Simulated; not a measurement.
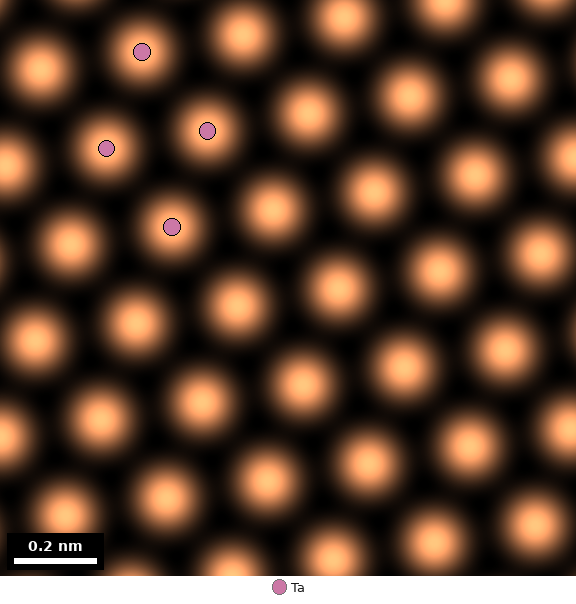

Integrated-DPC-like image of Ta (Fd-3m, No. 227) along [111]. Simulated as the projected potential of neutral atoms (B = 0.5 Å²) blurred by a 1.08 Å probe, the thin-sample limit of integrated differential phase contrast. Atomic positions: coordinates from a relaxation with the program, DFT, PBE, plane waves (420 eV) with PAW, scalar-relativistic; the starting structure was generated, so it need not be a known form of this composition.

Coloured dots in one corner mark the columns of the model.

**What can be read from this image?**

The columns repeat on a hexagonal net with a repeat of 2.49 Å (plane group p6mm). All columns are alike (Ta). The shortest distance between visible columns is 2.49 Å in projection. Along the beam the structure repeats every 10.58 Å (by the cell; the image doesn't show it).

The PBE relaxation behind this (2 atoms in its input) took 11 s of wall time on one thread of Intel Xeon Platinum 8259CL (Skylake/Cascade Lake). The host was shared, so the time is rough. The program was a development build.
